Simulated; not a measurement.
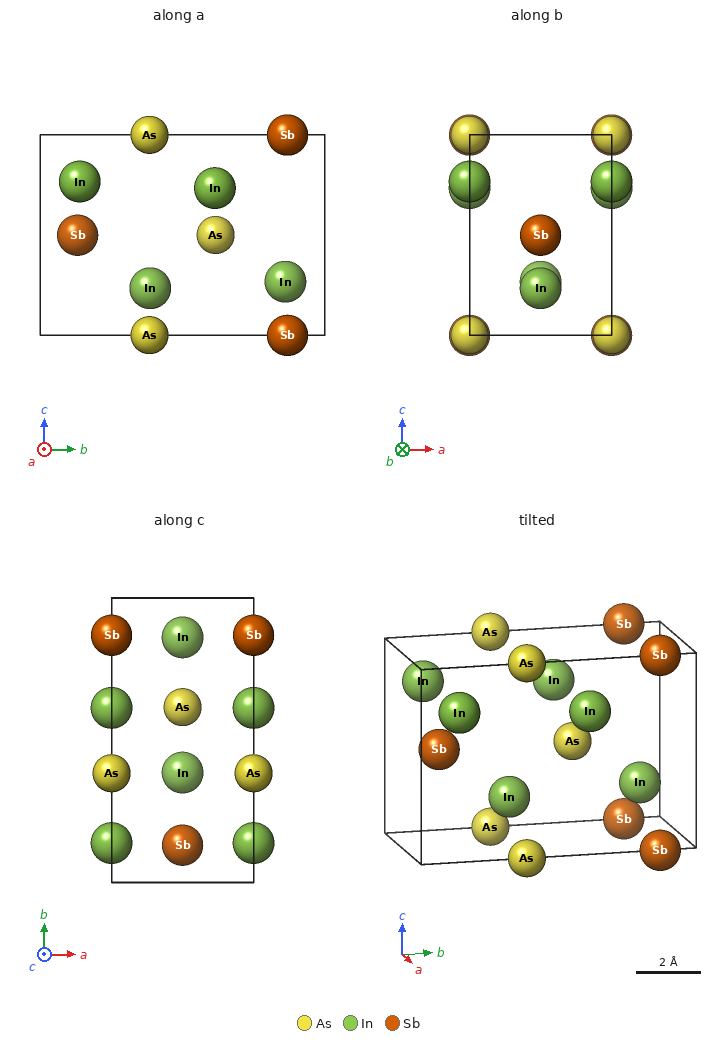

Spheres-only drawing of the structure, looking along the a axis, along the b axis, along the c axis and slightly off an axis. One conventional unit cell is outlined, and atoms on its boundary appear in each equivalent place.

Lattice parameters: a = 4.4789 Å, b = 8.9738 Å, c = 6.3184 Å, α = 90.000°, β = 90.000°, γ = 90.000°.

Express the structure as a CIF with its space group and independent sites, with free fractional coordinates to two decimals.

Answer.
```cif
data_structure
_symmetry_space_group_name_H-M 'P m n 21'
_symmetry_Int_Tables_number 31
_cell_length_a 4.4789
_cell_length_b 8.9738
_cell_length_c 6.3184
_cell_angle_alpha 90.000
_cell_angle_beta 90.000
_cell_angle_gamma 90.000
_cell_volume 253.95
loop_
_atom_site_label
_atom_site_type_symbol
_atom_site_symmetry_multiplicity
_atom_site_Wyckoff_symbol
_atom_site_fract_x
_atom_site_fract_y
_atom_site_fract_z
_atom_site_occupancy
As1 As 2 a 0.00 0.38 0.00 1
In1 In 2 a 0.50 0.39 0.23 1
Sb1 Sb 2 a 0.00 0.87 0.00 1
In2 In 2 a 0.50 0.86 0.27 1
```

Source of the structure: a structure type filled with these elements by a generator (whether the compound takes this form wasn't checked). Atoms and cell were optimised with DFT, r2SCAN, plane waves, PAW.

The r2SCAN relaxation behind this (8 atoms in its input) took 3.1 min on 4 threads of Arm Neoverse V1, with a peak memory of 1.5 GiB. Launch command: `dft run input.yaml --threads 4 --pin off --max-ram 6451MiB --backend cpu --events-out ev --progress --plain --runs-dir out`. The host was shared, so the time is rough. The program was a development build.
